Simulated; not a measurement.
EuCo2As2: band-structure calculation (part 2 of 2)

EuCo2As2 (I4/mmm, 5 atoms in the cell); DFT PBE+U, scalar-relativistic, plane waves, PAW, Ueff = 6 eV on Eu f, spin-polarised; cutoff 420 eV, 10×10×10 k-mesh, Gaussian smearing of 0.05 eV, collinear spins.

Geometry of the input (Å; fractional positions):
```
-1.9831  1.9831  5.6844
1.9831  -1.9831  5.6844
1.9831  1.9831  -5.6844
Eu 0.0000  0.0000  0.0000
Co 0.7500  0.2500  0.5000
Co 0.2500  0.7500  0.5000
As 0.3568  0.3568  0.0000
As 0.6432  0.6432  -0.0000
```

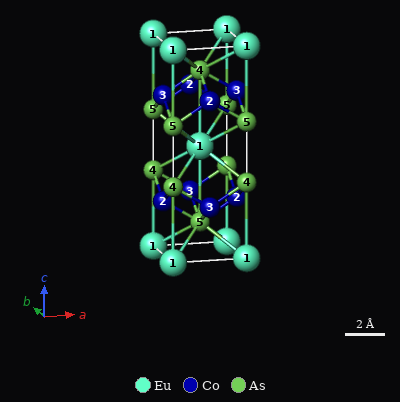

Figure 1. The structure as given in the input (ball-and-stick view of the cell 2 times as large as that of the calculation, set on its symmetry axes, seen slightly off an axis; atoms are numbered from 1 in the order of the input). An atom can appear more than once, as a periodic image.

### Output, continued
```
  k-point 2 ↑: bands = ["-80.8799", "-80.8749", "-44.3153", "-44.2964", "-44.2858", "-44.2669", "-43.9974", "-43.9911", "-26.3174", "-21.5018", "-21.5008", "-21.5008", "-21.4998", "-21.4979", "-21.4913", "-21.4764", "-21.4753", "-21.4638", "-21.4624", "-5.2582", "-5.2338", "-5.1721", "1.8372", "3.3505", "8.7689", "9.7141", "9.8062", "10.5374", "10.7385", "11.0919", "11.3397", "11.9625", "11.9864", "12.0493", "12.1118", "12.1357", "12.1373", "12.2416", "12.6811", "12.8993", "12.9007", "12.9025", "12.9479", "13.8037", "13.9558", "14.5004", "16.7270", "17.3693", "17.3861", "17.8495", "18.9110", "18.9741", "19.0638", "20.7409", "21.0529", "21.7207", "22.5275", "23.1906", "23.5863", "23.7509", "23.9840", "26.5812", "26.9159", "28.0983", "29.0335", "29.8036", "30.0328", "30.4409", "30.7942"]
  k-point 101 ↓: bands = ["-80.2164", "-80.2084", "-43.5952", "-43.5952", "-43.5489", "-43.5489", "-43.4917", "-43.4816", "-23.1840", "-21.5057", "-21.5057", "-21.5044", "-21.5022", "-21.5022", "-21.4967", "-21.4790", "-21.4766", "-21.4664", "-21.4647", "-2.9675", "-2.7883", "-2.7883", "1.9724", "2.6223", "9.2651", "10.6305", "10.6549", "10.6549", "11.2223", "11.2223", "11.9160", "12.8387", "13.5331", "13.8861", "13.8861", "13.8874", "14.4940", "14.5206", "15.7545", "16.5726", "16.5726", "17.1792", "19.3636", "19.3812", "19.8920", "20.0764", "20.0764", "20.2229", "20.5146", "20.5146", "20.6051", "22.6002", "22.8226", "22.8627", "22.8627", "23.1348", "23.1348", "23.1373", "25.4121", "26.5468", "28.2794", "28.3760", "28.3760", "28.8877", "28.8877", "29.0401", "30.3852", "30.5166", "31.4789"]
Occupation matrices written to [file]
--- Löwdin populations: 5 sites ---
  site symbol       q [e]    m [muB]
     0     Eu     17.0272     7.1803
     1     Co     16.5400     0.5524
     2     Co     16.5400     0.5524
     3     As     15.2208    -0.0065
     4     As     15.2208    -0.0065
  spilling = 0.005571 (of n_electrons = 81.000000)
--- Bader charges: 5 sites ---
  site symbol  charge [e]  shift [e]    m [muB]
     0     Eu      1.2568     0.0000     7.0349
     1     Co      0.0305     0.0053     0.5699
     2     Co      0.0305     0.0053     0.5699
     3     As     -0.6589     0.0053     0.0385
     4     As     -0.6589     0.0053     0.0385
  estimated error of the sums over rays = 7.2e-4 e
--- Occupation matrices: 1 shell (run DFT+U table (all-electron-ortho-atomic); ε = 2.87e-5) ---
  Eu0 f_4F: site group D4h (4/mmm)
  Eu0 f_4F up     Tr n = 6.9579  λ = 0.988 0.994 0.994 0.995 0.995 0.996 0.996  [xyz 1.00 B1u(1.00) | 2× x(x2-3y2) 0.46 Eu(1.00) | z3 1.00 A2u(1.00) | z(x2-y2) 1.00 B2u(1.00) | 2× xz2 0.46 Eu(1.00)]
  Eu0 f_4F dn     Tr n = 0.0139  λ = 0.001 0.001 0.002 0.002 0.002 0.002 0.003  [2× x(x2-3y2) 0.41 Eu(1.00) | z(x2-y2) 1.00 B2u(1.00) | 3× z3 0.33 Eu(0.67) | xyz 1.00 B1u(1.00)]
  Tr n, λ and their labels are of the run-group-symmetrised matrices; stabiliser: 16 of 32 elements of G0×{1,Θ} (closed), max defect 2.7e-15 at τ = 6.1e-6
```

### File bader_charges.tsv
```
# site	symbol	x_ang	y_ang	z_ang	partial_charge_e	electrons	volume_ang3	relative_density_drop	shared_charge_e	partial_wave_shift_e	spin_moment_mub
# quadrature_error_electrons = 7.2e-4
0	Eu	0.0000	0.0000	0.0000	1.25679	61.74321	20.31	-	1.25679	0.00000	7.03488
1	Co	0.0000	1.9831	2.8422	0.03052	26.96948	13.17	-	0.03052	0.00526	0.56986
2	Co	1.9831	0.0000	2.8422	0.03051	26.96949	13.17	-	0.03051	0.00526	0.56986
3	As	0.0000	0.0000	4.0564	-0.65888	33.65888	21.39	-	-0.65888	0.00526	0.03848
4	As	0.0000	0.0000	7.3125	-0.65894	33.65894	21.39	-	-0.65894	0.00526	0.03849
```

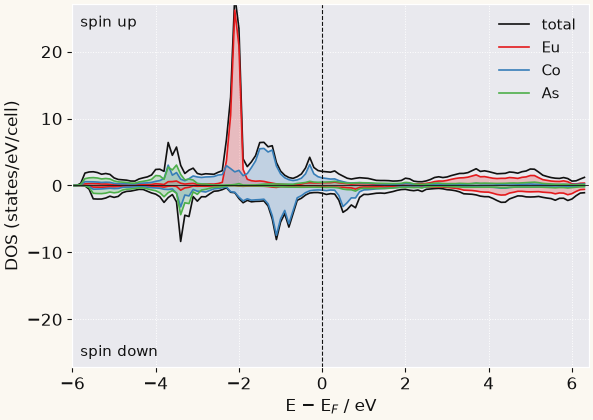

Figure 2. Density of states (projected on Löwdin-orthogonalised atomic shells), with energies from the Fermi level. There are states at the Fermi level: a metal at this level of theory.

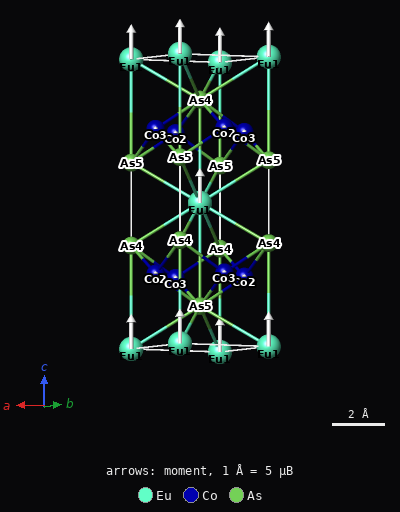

Figure 3. Magnetic moments of the sites as white arrows (ball-and-stick view of the cell 2 times as large as that of the calculation, set on its symmetry axes, seen at an oblique angle; atoms are numbered from 1 in the order of the input); small moments hardly show. The run is collinear, so the axis drawn is arbitrary. Site moments: Eu1 (6.94 μB); Co2, Co3 (0.56 μB). They are counted near the atoms and needn't add up to the moment of the cell.

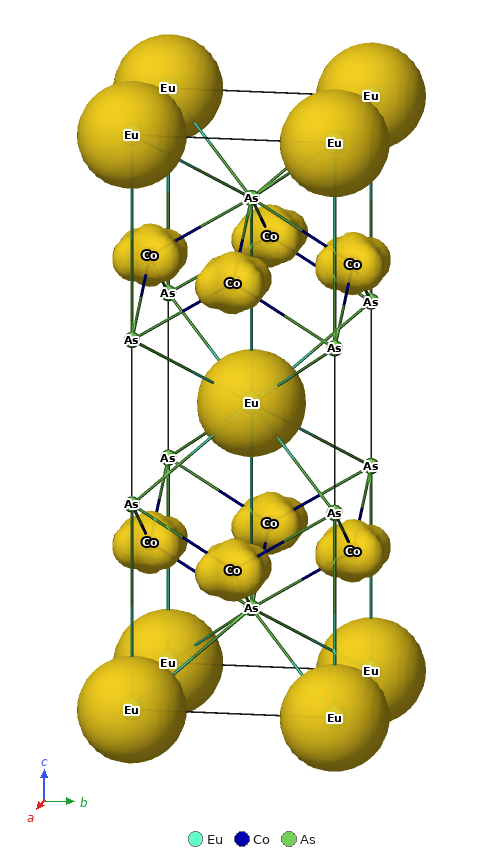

Figure 4. Isosurface of the magnetisation density (up minus down) at +0.1 e/Å³ (yellow), seen slightly off an axis. Sticks mark near contacts. The outline is the cell set on symmetry axes. The cell of the calculation (5 atoms) carries 8.3 μB net. In a PAW calculation such maps are meaningful between the atoms, not at the nuclei.

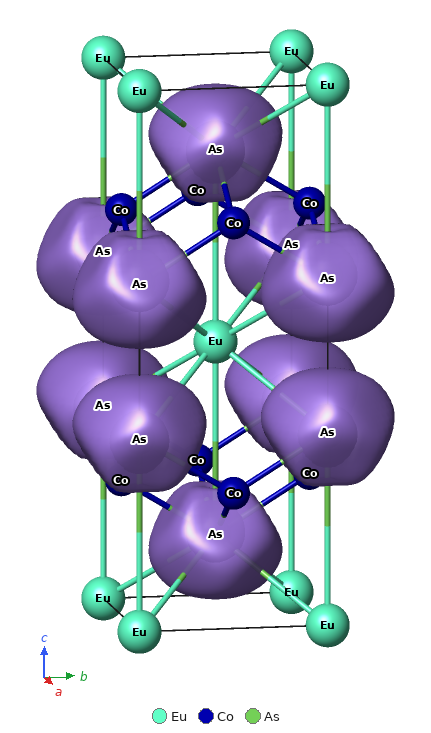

Figure 5. Isosurface of the electron localisation function at 0.5 (purple), seen at an oblique angle. Core shells and regions of very low density are left out. Sticks mark near contacts. The outline is the cell set on symmetry axes. Values along some short contacts: Co–As (2.33 Å): the ELF is about 0.45 at the midpoint. Eu–As (3.24 Å): the ELF peaks at about 0.65 in the valence shell of As, 0.9 Å from its nucleus, and drops to about 0.10 between the two atoms; no shared pair; the contact is polar.

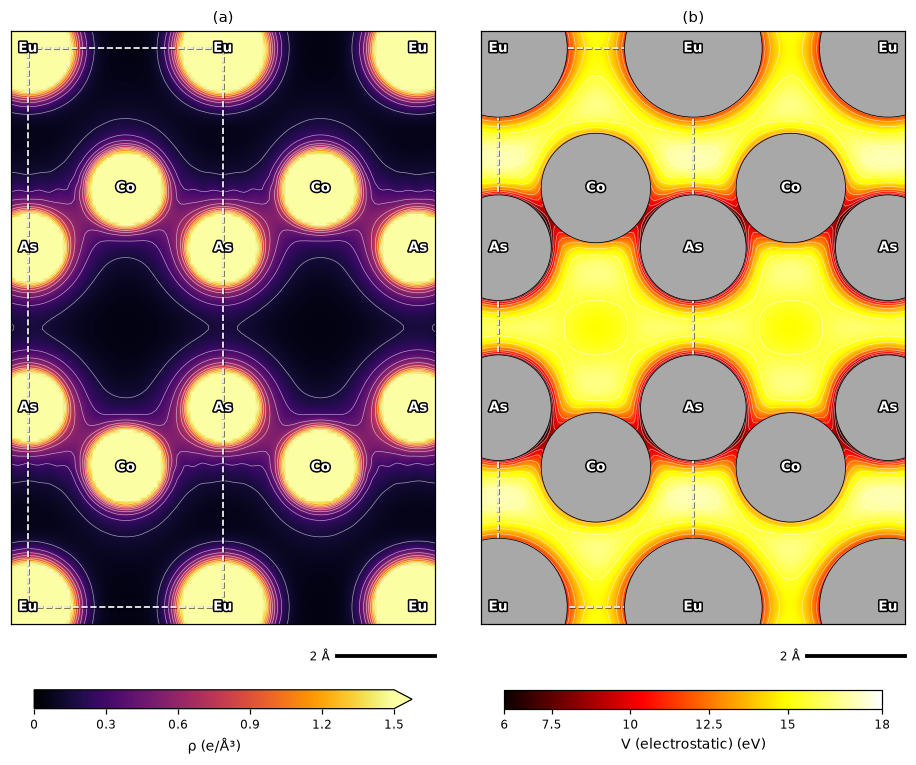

Figure 6. (a) valence charge density (pseudo); (b) electrostatic potential (local pseudopotential plus Hartree) felt by an electron on the (010) plane of the conventional cell. Grey discs, where drawn, cover atomic cores. The section cuts through Eu, Co and As sites. Co–As (2.33 Å): ρ at the midpoint is about 0.53 e/Å³. Away from the nuclei the density in this plane falls to 0.05 e/Å³ at its lowest. Outside the cores the potential energy rises away from the atoms and is highest about 1.8 Å from the nearest atoms; outside the discs it spans about 10 eV, and its zero is arbitrary.

### Summary

| quantity | value |
| --- | --- |
| outcome | converged |
| space group (tolerance 0.01 Å) | I4/mmm (139) |
| electrons treated | 81 |
| free energy | −28733.9633 eV |
| Fermi energy | 14.187 eV |
| gap on the k-point mesh | none (metallic) |
| net moment of the cell | 8.25 μB |
| integrated absolute moment | 8.41 μB |
| pressure | 0.01 GPa |
| largest force (length of the vector) | 0.008 eV/Å |
| hardware | 4 threads of Arm Neoverse V2, 24 GiB of memory available, shared host |
| wall time | 72 s (CPU time 4.7 min) |
| peak memory | 2.6 GiB |

### Notes

The program warns: no lower state was ruled out. DFT+U on an f shell has many self-consistent states, and spin–orbit coupling is left out here.
